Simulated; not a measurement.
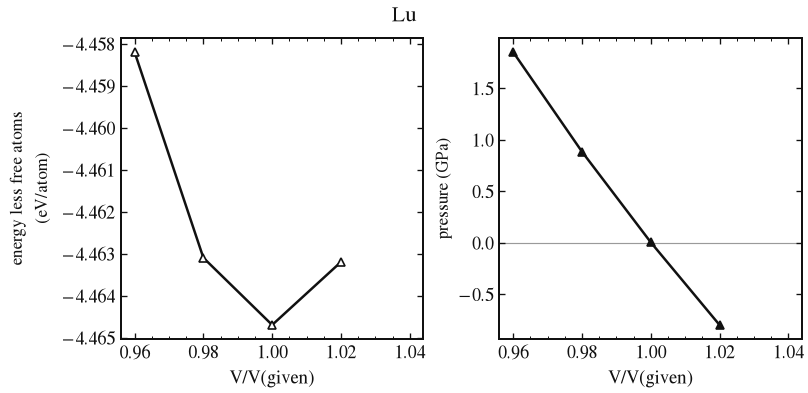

The picture above shows the energy less free atoms and pressure against V/V(given) for Lu, space group Fm-3m (No. 225).

Cell as given: a = 3.446 Å, b = 3.446 Å, c = 3.446 Å, α = 60.00°, β = 60.00°, γ = 60.00°; 1 atom.

How it was computed, with an electronic-structure code: periodic Kohn-Sham DFT of a crystal at fixed atoms, scaled to the stated factor times the given cell; pressure positive in compression, energy less spherical unpolarised free atoms. Level: PBE.

method all-electron LAPW; relativity scalar; k mesh 15×15×15; occupations Fermi–Dirac; smearing width 0.05 eV; basis error target 0.25 (meV/atom); nucleus Gaussian.

V(given) is 28.94 Å³/atom.

The point at V/V(given) 1.04 is left out of the plot. What does the calculation give there?

```
V/V(given)  energy less free atoms (eV/atom)  pressure (GPa)
      1.04                           -4.4590          -1.532
```

Note: no spin-orbit coupling on heavy atoms.

Cost: 5 timed runs behind this needed 15 to 20 s of wall time each (median 17 s), on one thread (processor not recorded). The program was a development build.
